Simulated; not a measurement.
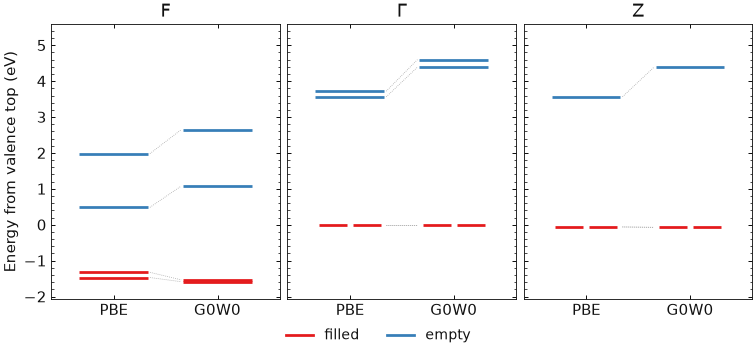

Levels at F, Γ and Z in PBE and in G0W0, each set counted from its own valence top. In reduced coordinates of the cell that was run, F is (0.5, 0.5, 0) and Z is (0.5, 0.5, 0.5).

System: SiC (ordered alloy on diamond lattice), space group R-3m (No. 166), 4 atoms in the primitive cell, relaxed with r2SCAN; a = 3.083 Å, c = 15.964 Å (hexagonal axes). Starting point: PBE, built-in PAW set, no spin polarisation, no spin-orbit coupling, 6×6×6 k mesh, 420 eV cutoff, fixed occupations. Many-body step: G0W0 with empty bands 130, screening cutoff 120 eV and frequency treatment contour deformation.

What does G0W0 do to the gap?

Over the k points that were corrected, the smallest gap goes from 0.49 eV in PBE (Γ to F) to 1.08 eV in G0W0 (Γ to F), a change of +0.59 eV (+122 %).

Is the correction a rigid shift of the empty levels?

Counted from the valence top, the lowest empty level moves by +0.59 eV at F, +0.83 eV at Γ and +0.81 eV at Z; over the 14 points that were corrected the shifts run from +0.59 to +0.83 eV: a spread of 0.24 eV on a mean of 0.74 eV, so one scissor shift describes this level only roughly. The top filled level also moves against the valence top, by −0.27 eV at (0.17, −0.50, −0.17).

What are the quasiparticle weights at the band edges?

The quasiparticle weight (renormalisation factor) lies between 0.77 and 0.80 for the top filled and first empty levels.

| k point | PBE direct gap (eV) | G0W0 direct gap (eV) |
| --- | --- | --- |
| F | 1.81 | 2.61 |
| Γ | 3.56 | 4.39 |
| Z | 3.63 | 4.45 |

The GW screening of so narrow a gap isn't settled on this k mesh. The k mesh is thin for GW. The usual form of SiC is one of its tetrahedral polytypes (6H, 4H, 3C). Bands, cutoffs and mesh are finite, so these values aren't at the basis limit.

Time and hardware: the run behind this (4 atoms in its input) needed 2.5 min on 2 threads of Arm Neoverse V2, with a peak memory of 0.46 GiB. Command: `dft run input.yaml --threads 2 --pin off --max-ram 2211MiB --backend cpu --events-out ev --progress --plain --runs-dir out`. The host was shared, so the time is rough. The program was a development build.
